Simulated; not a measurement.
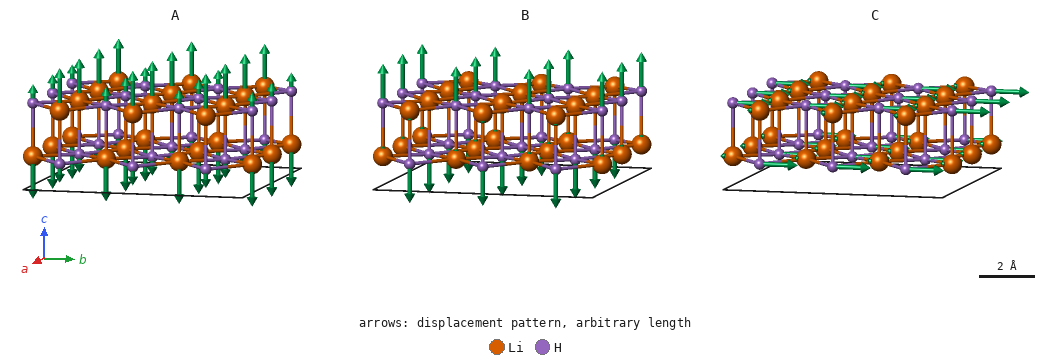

Three optical modes of a free-standing layer of LiH (a generated structure) at the zone centre, in no order (one member of each degenerate set). The green arrows are the displacements of the atoms (eigenvector over the root of the mass), of arbitrary overall length and sign. A ball-and-stick model of the 3 × 3 repeat of the cell, outlined in the plane, without the vacuum, seen slightly off an axis.

Level of theory: DFT PBE, scalar-relativistic, plane waves, PAW. Settings: plane-wave cutoff 420 eV; k-point mesh 10 × 10 × 1; occupations fixed; no spin polarisation.

Frequencies are those without the non-analytic (LO–TO) term.

### Order them from the lowest to the highest frequency (imaginary ones first).

A (365 cm⁻¹), C (689 cm⁻¹), B (935 cm⁻¹). A, A₁g: All motion is along c of the drawn cell; atoms of one kind move against one another, with no net shift of any sublattice; it stretches short H–Li bonds (1.96 Å); the kinetic energy is shared as Li 98 %, H 2 %. C, E_u: The H sublattice moves against the Li sublattice, along b of the drawn cell; the kinetic energy is shared as H 87 %, Li 13 %. B, A₁g: All motion is along c of the drawn cell; atoms of one kind move against one another, with no net shift of any sublattice; it stretches short H–Li bonds (1.96 Å); the kinetic energy is shared as H 98 %, Li 2 %.

The PBE phonon run behind this took 2.1 min on one thread of Arm Neoverse V1, with a peak memory of 0.5 GiB. The command was `dft run input.yaml --threads 1 --pin off --max-ram 2048MiB --backend cpu --events-out ev --progress --plain --runs-dir out`. The host was shared, and the program was a development build.
